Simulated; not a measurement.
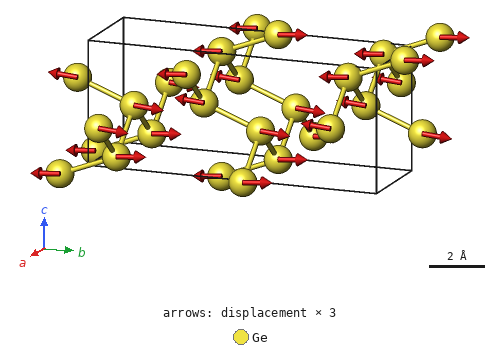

This is a relaxation of crystalline Ge (built on the black phosphorus_64 type) (coarse preliminary run). The starting structure is drawn; red arrows show the displacements (the part carried along by the change of the cell is left out), 3 times their true length.

The picture is a ball-and-stick view of the conventional cell (2 times the calculation's cell), seen slightly off an axis. Lengths and directions refer to the drawn axes.

Case: black phosphorus type (Cmce, No. 64).

Level of theory: DFT r2SCAN, scalar-relativistic, plane waves, PAW.

Input
```yaml
crystal:
  lattice:
    - [1.7853927867, -5.6636327071, 0.0]
    - [1.7853927867, 5.6636327071, 0.0]
    - [0.0, 0.0, 4.7250878585]
  atoms:
    - { symbol: Ge, position: [0.098, 0.902, 0.91] }
    - { symbol: Ge, position: [0.598, 0.402, 0.59] }
    - { symbol: Ge, position: [0.902, 0.098, 0.09] }
    - { symbol: Ge, position: [0.402, 0.598, 0.41] }
basis:
  ecutwfc: 500
kpoints:
  mp_grid: { grid: [6, 6, 4] }
hamiltonian:
  xc: r2scan
scf:
  occupations: { method: gaussian, width: 0.1 }
  lower_state_search: "off"
output:
  forces: true
  stress: true
  eigenvalues: true
relax:
  adjacent_minimum: "off"
  f_tol: 0.04
  max_steps: 70
  cell: { stress_tol: 0.4 }
```

**What happened in the run?**

The largest moves relative to the cell, 0.39 Å, are those of Ge1, Ge2, Ge3 and Ge4. Ge2 goes along −b. The volume changes by −12.9 %, with a 3.571 → 3.643 Å (+2.0 %), b 11.327 → 7.214 Å (−36.3 %), c 4.725 → 6.332 Å (+34.0 %). Some distances before and after: Ge1–Ge3 3.971 → 2.599 Å, Ge1–Ge2 2.340 → 2.678 Å, Ge1–Ge3 (another image) 2.377 → 2.504 Å. New near contacts form: Ge1–Ge3 (3.97 → 2.60 Å), Ge2–Ge4 (3.97 → 2.60 Å). Among the angles between lasting bonds that change: Ge2–Ge1–Ge2 99.5° → 85.7°, Ge2–Ge1–Ge3 103.4° → 110.6°. The space group stays Cmce (No. 64). Over 15 accepted moves (19 points after the start) the energy falls by 519 meV per atom. Largest force component: 0.91 eV/Å at the start, 0.023 eV/Å at the end. The pressure goes from 7.98 to 0.07 GPa. The line search rejected the trial steps at points 12, 14 of the run, counted from 0. At 2 points the geometry stayed and the basis and grid were re-selected for the new cell (energy shift of 11.3 meV per atom at most each time). The run took roughly 9 core-minutes on a shared host.
